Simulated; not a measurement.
# Ta: 5 runs along one coordinate

System: Ta (Fm-3m, 1 atom in the cell).
Method: DFT, BLYP, plane waves (420 eV) with PAW, scalar-relativistic, no spin polarisation.

The 5 runs differ only in the geometry, by an even scaling of the cell at fixed fractional positions.

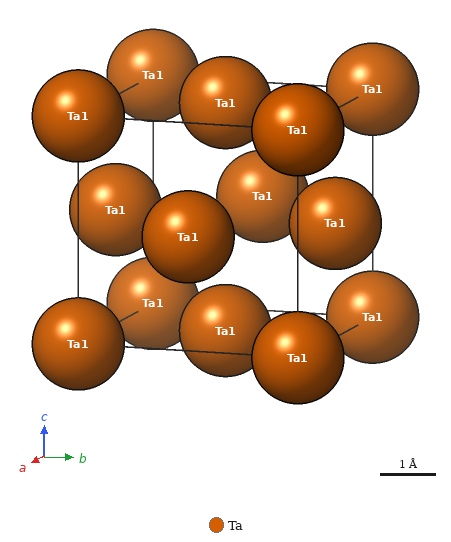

Figure 1. The structure of run 3 (spheres-only view of the cell 4 times as large as that of the calculation, set on its symmetry axes, seen slightly off an axis; atoms are numbered from 1 in the order of the input).

## Input of run 3
```yaml
crystal:
  lattice:
    - [0.0, 2.132456026, 2.132456026]
    - [2.132456026, 0.0, 2.132456026]
    - [2.132456026, 2.132456026, 0.0]
  atoms:
    - { symbol: Ta, position: [0.0, 0.0, 0.0] }
hamiltonian:
  xc: blyp
  pseudopotentials:
    kind: paw
    paw:
      Ta: "pseudopotentials/Ta.paw"
basis:
  ecutwfc: 420
  fft_grid_basis: typed
kpoints:
  mp_grid: { grid: [14, 14, 14], shift: [0, 0, 0] }
magnetization:
  spin_polarized: false
scf:
  occupations: { method: fermi_dirac, width: 0.1 }
  lower_state_search: "off"
output:
  stress: true
```

Run 4 differs from it as follows:
```diff
-    - [0.0, 2.132456026, 2.132456026]
-    - [2.132456026, 0.0, 2.132456026]
-    - [2.132456026, 2.132456026, 0.0]
+    - [0.0, 2.1878691071, 2.1878691071]
+    - [2.1878691071, 0.0, 2.1878691071]
+    - [2.1878691071, 2.1878691071, 0.0]
```

## Results, with one run withheld

```csv
run,volume per atom (Å³),"free energy per atom, from the lowest run given (meV)",pressure (GPa)
1,17.067,190.42,28.86
2,17.843,79.37,17.38
3,19.394,0.00,0.12
4,20.946,?,?
5,21.721,126.24,−15.93
```

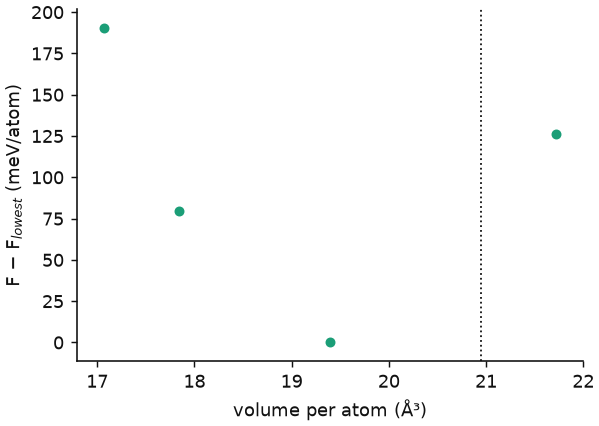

Figure 2. Free energy per atom of the runs given; the dotted line marks run 4.

Fit the runs given and predict run 4.

A quadratic polynomial in V^(−2/3) (the Birch–Murnaghan form), fitted to the 4 runs given, misses them by at most 0.35 meV per atom. With x = V^(−2/3) − 0.14107 Å⁻², it reads F = 8.45 + 6406.5 x + 1.2475e+06 x² (meV per atom). At run 4 it gives 59.60 meV per atom, and the run itself gives 59.25. The slope of the fit gives a pressure −dF/dV of −11.55 GPa there, and the run prints −11.60 GPa. The fit has its minimum at 19.401 Å³ per atom, where V d²F/dV² gives 176 GPa: the bulk modulus at this level, since symmetry fixes the shape and the positions.

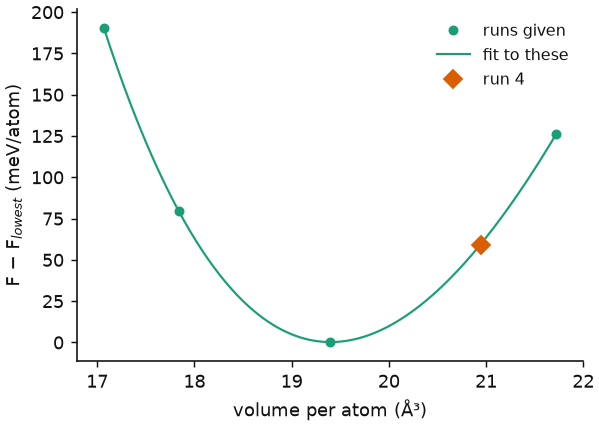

Figure 3. The fit and the withheld run.

## Output, shortened to warnings, some set-up lines, iterations and results (run 4)
```
Basis set: ecut = 420 eV, 411 PW (Γ), exchange–correlation on 48×48×48 points (8 copies of the dense FFT grid, shifted against one another)
Symmetry: 48 space group operations
k-points: 104 of 2744
Initial density: superposition of atomic densities (neutral atoms: chi_scale 0, normalization atom), corrected by the library's trained network
[...]
SCF iter   1: F=—  HF=-9955.836555 eV  |F-HF|=—  |Δ(HF+E_count)|=         —  Δρ=6.21e-3  dr2=8.71e-3  ethr=1.77e-3  ⟨swp⟩=5.2  Hψ=6449  notcnv=0
SCF iter   2: F=—  HF=-9955.835985 eV  |F-HF|=—  |Δ(HF+E_count)|=   5.70e-4  Δρ=3.67e-3  dr2=3.02e-3  ethr=6.70e-5  ⟨swp⟩=1.1  Hψ=1992  notcnv=0
SCF iter   3: F=—  HF=-9955.836049 eV  |F-HF|=—  |Δ(HF+E_count)|=   6.38e-5  Δρ=5.19e-4  dr2=5.09e-5  ethr=2.32e-5  ⟨swp⟩=2.3  Hψ=1525  notcnv=0
SCF iter   4: F=—  HF=-9955.836036 eV  |F-HF|=—  |Δ(HF+E_count)|=   1.25e-5  Δρ=5.11e-5  dr2=1.68e-7  ethr=3.91e-7  ⟨swp⟩=2.1  Hψ=1412  notcnv=0
SCF iter   5: F=-9955.836037 eV  HF=-9955.836037 eV  |F-HF|=1.92e-8  |Δ(HF+E_count)|=   3.68e-7  Δρ=1.26e-5  dr2=1.52e-8  ethr=1.29e-9  ⟨swp⟩=2.6  Hψ=1859  notcnv=0
SCF iter   6: F=-9955.836037 eV  HF=-9955.836037 eV  |F-HF|=1.73e-9  |Δ(HF+E_count)|=   2.32e-8  Δρ=4.00e-6  dr2=1.66e-9  ethr=1.17e-10  ⟨swp⟩=1.9  Hψ=3756  notcnv=0
SCF 1 converged in 6 iterations: F = -9955.836037 eV  dr2 = 1.66e-9
SCF converged after 6 iterations
Free energy (F): -9955.836037 eV
Harris-Foulkes:  -9955.836037 eV  (|F-HF|=1.73e-9)
Internal energy: -9955.788297 eV  (E = F + TS)
E sigma→0 (E₀):  -9955.812167 eV
Entropy (-TS):   -0.047740 eV (-47.740 meV/atom)
Fermi energy:    16.487446 eV
--- Per-component energies (eV) ---
  E_band       = -137.756053
  E_kinetic    = 361.886357
  E_local      = -635.248177  (includes V_loc(G=0)·N_el)
  E_nonlocal   = 13.164864
  E_hartree    = 215.710506
  E_xc         = -213.345453
  E_vxc        = -197.666101  (∫ρ·V_xc dr)
  E_paw        = -8423.269734  (= ΣΔE_a)
  E_vpaw       = -111.315099  (= ΣTr[D̂ρ^β])
  E_aug_tail   = 0.000170  (compensation charges beyond the density's cutoff)
  E_ewald      = -1274.921522
  E_core_change = 0.234691  (= ΣΔE_core)
  E_smearing   = -0.047740  (= −TS)
  E_closure    = 0.000000  (closes the sum)
  Σ components = -9955.836037   (vs F -9955.836037, Δ=0.00e0)
--- Stress (GPa, compression-positive) ---
      -11.595276       0.000000      -0.000000
        0.000000     -11.595276      -0.000000
       -0.000000      -0.000000     -11.595276
  P = ⅓ Tr σ = -11.5953 GPa (-115.953 kbar)
```

Notes: Spin–orbit coupling is left out, which matters for Ta.

Timing: 5 timed runs behind this (BLYP equation of state) took 0.97 to 1.2 s of wall time each (median 1.1 s), on 2 threads of Intel Xeon Platinum 8259CL (Skylake/Cascade Lake). The hosts were shared, and the program was a development build.
